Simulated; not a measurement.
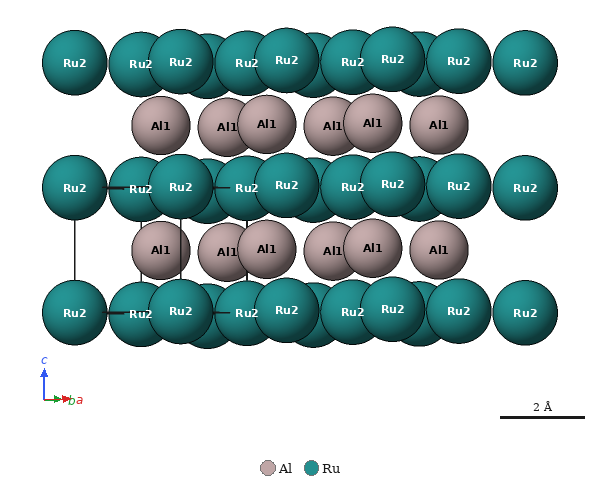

The structure (spheres-only view of the cell of the calculation, repeated 3 × 2 × 2, seen at an oblique angle; atoms are numbered from 1 in the order of the input).

**Band-structure calculation, with input and output: AlRu**

AlRu (Pm-3m, 2 atoms in the cell), computed with DFT r2SCAN, scalar-relativistic, plane waves, PAW, no spin polarisation.

The structure was made by a generator, so it may or may not be a known phase. Figures and captions count atoms from 1; the log counts them from 0 in places.

### Log
```
scf.n_extra_bands = 6 over 10 filled bands (N_el = 19.0): the run solves 16 bands
Engine: dft, aarch64-unknown-linux-gnu
Pseudopotentials: kind: paw
Pseudopotential: Al, paw, valence charge 3, recommended cutoff 500 eV (meta_gga), Al.paw
Pseudopotential: Ru, paw, valence charge 16, recommended cutoff 500 eV (meta_gga), Ru.paw
Functional definition: r2SCAN
  parameter k0 = 0.174
  parameter k1 = 0.065
  parameter a1 = 4.9479
  exchange = r2scan_x(k0 = k0, k1 = k1, a1 = a1)
  correlation = r2scan_c
Crystal: 2 atoms, lattice volume = 27.099 Å³
Basis set: ecut = 500 eV, 691 PW (Γ), exchange–correlation on 96×96×96 points (64 copies of the dense FFT grid, shifted against one another)
Bands: 16, of which v1, the nominal top of the filled ones, is band 10 counted from 1 (9 counted from 0)
Symmetry: 48 space group operations
Space group: Pm-3m (ITA 221), of the structure as read, at distance tolerance 3.0e-5 Å
k-points: 220 of 5832
Non-local potential: Al, projectors of the file, l = 0: 2, l = 1: 2, l = 2: 1
Non-local potential: Ru, projectors of the file, l = 0: 3, l = 1: 2, l = 2: 2, l = 3: 1
PAW form: soft (Blöchl's): semilocal exchange-correlation on the pseudo side does not see the compensation charge
PAW frozen core: Al, regenerated for the run's functional (the file was generated under x = pbe(κ = 0.804, μ = 0.2195149727645171), c = pbe(β = 0.06672455060314922))
PAW frozen core: Ru, regenerated for the run's functional (the file was generated under x = pbe(κ = 0.804, μ = 0.2195149727645171), c = pbe(β = 0.06672455060314922))
PAW one-centre angular grid: Al, 302 points (default); XC on 160 Gauss nodes
PAW one-centre angular grid: Ru, 590 points (default); XC on 160 Gauss nodes
Initial density: superposition of atomic densities (neutral atoms: chi_scale 0, normalization atom), corrected by the library's trained network
Initial wavefunctions: pseudopotential atomic-orbital guess
Functional: x = r2scan, c = r2scan; τ floored in thin density (d = 2e-4 eV/Å³)
SCF iter   1: F=—  HF=-6432.522371 eV  |F-HF|=—  |Δ(HF+E_count)|=         —  Δρ=7.02e-3  dr2=7.06e-3  dr2_τ=2.11e-2  ethr=1.77e-3  ⟨swp⟩=5.0  Hψ=19393  notcnv=0  defer=61
preconditioner: auto → none  [metal: Δε(μ)=0.009 eV  Ē_g=11.541 eV  σ=0.100 eV  W_gap=0.05  n_scr=6 (ndim 8)  ℏωp=23.7 eV  f_vac=0.000  D(μ)=1.41/eV (n_scr^D=18)  sad-step TF]
SCF iter   2: F=—  HF=-6432.539900 eV  |F-HF|=—  |Δ(HF+E_count)|=   1.75e-2  Δρ=3.75e-3  dr2=2.72e-3  dr2_τ=8.42e-5  ethr=3.72e-5  ⟨swp⟩=2.0  Hψ=8325  notcnv=0  defer=350
SCF iter   3: F=—  HF=-6432.540025 eV  |F-HF|=—  |Δ(HF+E_count)|=   1.25e-4  Δρ=3.22e-3  dr2=3.86e-3  dr2_τ=2.89e-4  ethr=1.43e-5  ⟨swp⟩=2.0  Hψ=4274  notcnv=0  defer=350
SCF iter   4: F=—  HF=-6432.539210 eV  |F-HF|=—  |Δ(HF+E_count)|=   8.16e-4  Δρ=4.22e-4  dr2=2.46e-5  dr2_τ=6.17e-6  ethr=1.43e-5  ⟨swp⟩=2.3  Hψ=4384  notcnv=0  defer=350
SCF iter   5: F=—  HF=-6432.539214 eV  |F-HF|=—  |Δ(HF+E_count)|=   4.76e-6  Δρ=1.39e-4  dr2=5.55e-6  dr2_τ=3.50e-7  ethr=1.29e-7  ⟨swp⟩=2.7  Hψ=5031  notcnv=0  defer=350
SCF iter   6: F=-6432.539214 eV  HF=-6432.539214 eV  |F-HF|=3.72e-9  |Δ(HF+E_count)|=   2.16e-7  Δρ=1.99e-5  dr2=5.32e-8  dr2_τ=1.37e-8  ethr=5.26e-10  ⟨swp⟩=10.2  Hψ=22949  notcnv=0
SCF 1 converged in 6 iterations: F = -6432.539214 eV  dr2 = 5.32e-8
  greatest PAW one-centre occupation: 0.997 electrons in one spin orbital (limit 2), on the Ru atom at site 1 (counted from 0), in its partial waves of l = 1
NSCF: frozen V_eff on 86 k-points
NSCF: frozen V_eff on 364 k-points
SCF converged after 6 iterations
Free energy (F): -6432.539214 eV
Harris-Foulkes:  -6432.539214 eV  (|F-HF|=3.72e-9)
Internal energy: -6432.532044 eV  (E = F + TS)
E sigma→0 (E₀):  -6432.535629 eV
Entropy (-TS):   -0.007171 eV (-3.585 meV/atom)
Fermi energy:    15.710994 eV
--- Per-component energies (eV) ---
  E_band       = -140.463776
  E_kinetic    = 542.428459
  E_local      = -1808.800060  (includes V_loc(G=0)·N_el)
  E_nonlocal   = 353.750081
  E_hartree    = 642.952598
  E_xc         = -222.562325
  E_vxc        = -300.928710  (∫ρ·V_xc dr)
  E_paw        = -3953.125503  (= ΣΔE_a)
  E_vpaw       = -233.400747  (= ΣTr[D̂ρ^β])
  E_aug_tail   = 0.000096  (compensation charges beyond the density's cutoff)
  E_vtau       = 20.589268  (kinetic-family band-sum trace: ∫τ·v_τ [+ j·A + Jᵃ·Aᵃ] dr)
  E_ewald      = -1986.804327
  E_core_change = -0.371064  (= ΣΔE_core)
  E_smearing   = -0.007171  (= −TS)
  E_closure    = 0.000000  (closes the sum)
  Σ components = -6432.539214   (vs F -6432.539214, Δ=0.00e0)
--- Forces (eV/Å), atoms counted from 1 ---
  atom   1  Al     0.00000000    -0.00000000     0.00000000
  atom   2  Ru    -0.00000000     0.00000000     0.00000000
  max |Σ_I F_I| component: 6.74e-31 eV/Å
--- Stress (GPa, compression-positive) ---
       -4.560499      -0.000000      -0.000000
       -0.000000      -4.560499       0.000000
       -0.000000       0.000000      -4.560499
  P = ⅓ Tr σ = -4.5605 GPa (-45.605 kbar)
--- Band table (eV; the first three rows and the last of 220) ---
  k-point 0: bands = ["-58.1824", "-27.3488", "-27.3488", "-27.3488", "5.6509", "12.1182", "12.1182", "15.8884", "15.8884", "15.8884", "22.1904", "22.1904", "22.1904", "27.1061", "27.1061", "31.9634"]
  k-point 1: bands = ["-58.1819", "-27.3556", "-27.3483", "-27.3483", "5.7129", "12.1383", "12.1406", "15.8113", "15.8113", "15.8959", "21.8659", "22.3148", "22.3148", "26.9678", "27.3774", "32.1498"]
  k-point 2: bands = ["-58.1805", "-27.3748", "-27.3466", "-27.3466", "5.8972", "12.1883", "12.2061", "15.6021", "15.6021", "15.9175", "21.1045", "22.6658", "22.6658", "26.5865", "27.9618", "32.7295"]
  k-point 219: bands = ["-58.1334", "-27.5152", "-27.5152", "-27.5152", "10.8887", "10.8887", "10.8887", "17.5032", "17.5032", "18.8500", "20.0289", "20.0289", "20.0289", "24.5741", "24.5741", "24.5741"]
--- Löwdin populations: 2 sites ---
  site symbol       q [e]
     0     Al      2.8762
     1     Ru     16.0233
  spilling = 0.005290 (of n_electrons = 19.000000)
--- Bader charges: 2 sites ---
  site symbol  charge [e]  shift [e]
     0     Al      2.0247     0.0013
     1     Ru     -2.0247     0.0013
  estimated error of the sums over rays = 3.5e-4 e
```

### File bader_charges.tsv
```
# site	symbol	x_ang	y_ang	z_ang	partial_charge_e	electrons	volume_ang3	relative_density_drop	shared_charge_e	partial_wave_shift_e
# quadrature_error_electrons = 3.5e-4
0	Al	1.5018	1.5018	1.5018	2.02473	10.97527	5.19	-	2.02473	0.00132
1	Ru	0.0000	0.0000	0.0000	-2.02473	46.02473	21.90	-	-2.02473	0.00132
```

### File populations.tsv
```
# site	symbol	l	j	q
# orbitals = lowdin
# n_electrons = 19.000000
# spilling = 0.005290
0	Al	0_3S	-	0.772467
0	Al	1_3P	-	2.103760
1	Ru	0_4S	-	1.915578
1	Ru	0_5S	-	0.503181
1	Ru	1_4P	-	5.980044
1	Ru	2_4D	-	7.624461
```

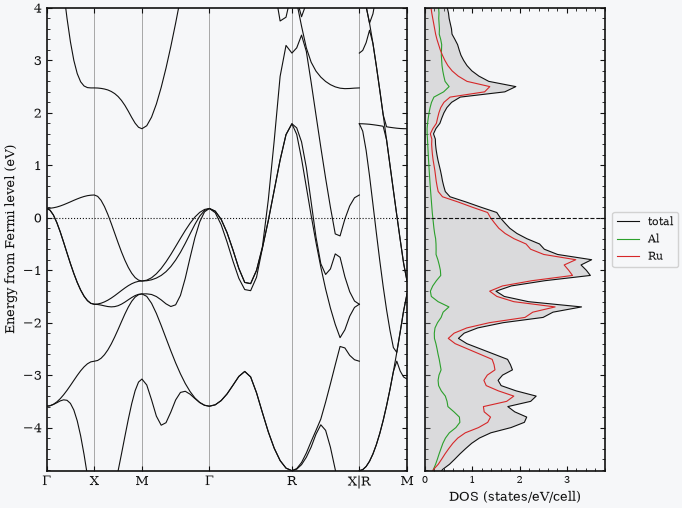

Band structure along Γ–X–M–Γ–R–X|R–M and density of states (projected on Löwdin-orthogonalised atomic shells), with energies from the Fermi level. Bands cross the Fermi level: a metal at this level of theory.

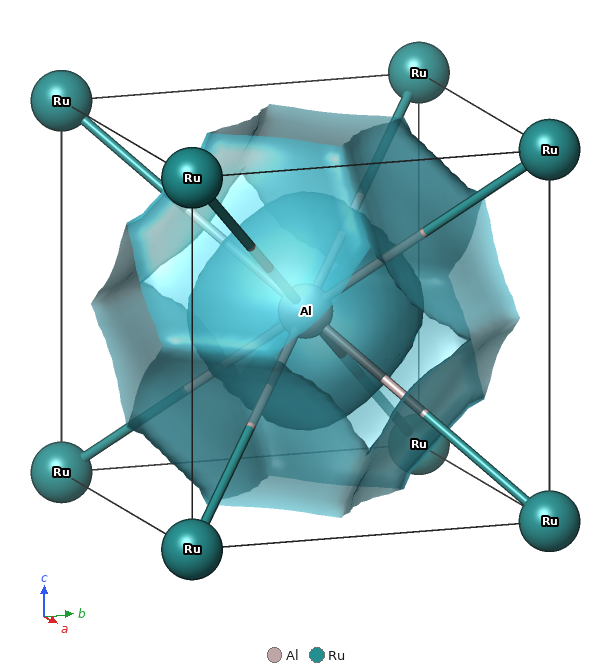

Isosurface of the ELF at 0.4 (cyan), seen slightly off an axis. Only the valence region is drawn (cores and ρ < 0.01 e/Å³ removed). Sticks mark near contacts. The outline is the cell set on symmetry axes. The ELF exceeds this value in one network that runs through the whole crystal, counted in one cell of 2 atoms.  Values along some short contacts: Al–Ru (2.60 Å): the ELF is about 0.35 at the midpoint (no shared electron pair). The fields are those of the smooth PAW valence density.

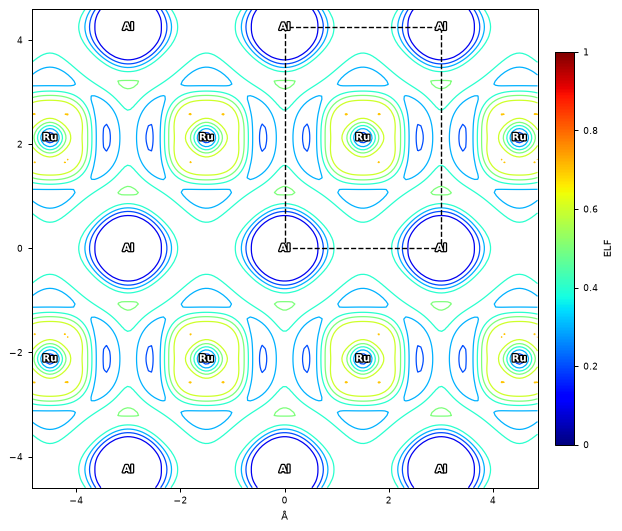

ELF on the (11̄0) plane of the conventional cell. The section cuts through Al and Ru sites. Al–Ru (2.60 Å): the ELF is about 0.35 at the midpoint (no shared electron pair). The strong features right at Ru lie inside the PAW spheres (semicore, d or f shells) and say nothing about bonding.

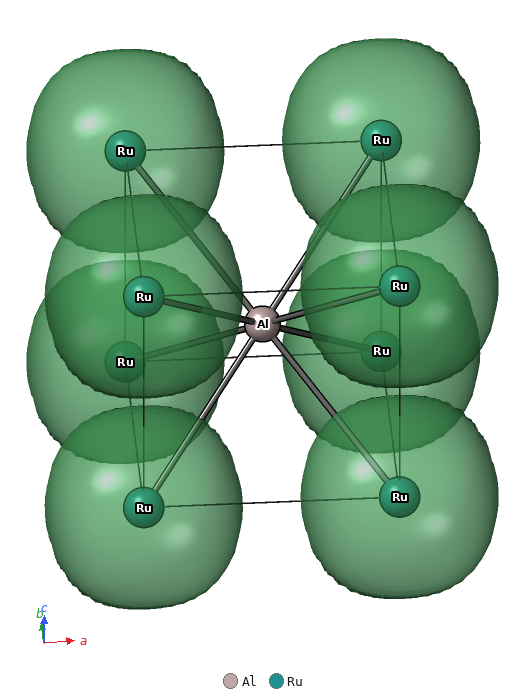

Isosurface of the valence pseudo-density at 0.4 e/Å³ (green), seen at an oblique angle. Sticks mark near contacts. The outline is the cell set on symmetry axes. At this value the density breaks into separate islands; it holds about 75 % of the electrons treated as valence (semicore included). It is pinched off along the Al–Ru (2.60 Å) contacts. On the grid the lowest density along these lines, outside the cores, is 0.26 e/Å³ (Al–Ru, 2.60 Å).

The run was set up as follows.

### The input
```yaml
crystal:
  lattice:
    - [3.003675161, 0.0, 0.0]
    - [0.0, 3.003675161, 0.0]
    - [0.0, 0.0, 3.003675161]
  atoms:
    - { symbol: Al, position: [0.5, 0.5, 0.5] }
    - { symbol: Ru, position: [0.0, 0.0, 0.0] }
basis:
  ecutwfc: 500
kpoints:
  mp_grid: { grid: [18, 18, 18] }
  band_path:
    path:
      - [[0.0, 0.0, 0.0], [0.0, 0.5, 0.0], [0.5, 0.5, 0.0], [0.0, 0.0, 0.0], [0.5, 0.5, 0.5], [0.0, 0.5, 0.0]]
      - [[0.5, 0.5, 0.5], [0.5, 0.5, 0.0]]
    npoints: 14
hamiltonian:
  xc: r2scan
scf:
  occupations: { method: gaussian, width: 0.1 }
  n_extra_bands: 6
output:
  forces: true
  stress: true
  eigenvalues: true
  populations: true
  dos: { projected: true, de: 0.02, nscf_kmesh: { grid: [22, 22, 22] } }
  bader: true
  write_density: true
  write_potential: true
  elf: true
  volumetric_format: npy
```

Command:
```bash
dft run input.yaml --threads 1 --pin off --max-ram 2048MiB --backend cpu --events-out ev --progress --plain --runs-dir out
```

### Results in brief

- outcome: converged
- space group (tolerance 0.01 Å): Pm-3m (221)
- electrons treated: 19
- free energy: −6432.5392 eV
- Fermi energy: 15.711 eV
- gap on the k-point mesh: none (metallic)
- pressure: −4.56 GPa
- largest force (length of the vector): under 0.001 eV/Å
- hardware: 1 thread of Arm Neoverse V1, 24 GiB of memory available, shared host
- wall time: 37 s
- peak memory: 0.43 GiB
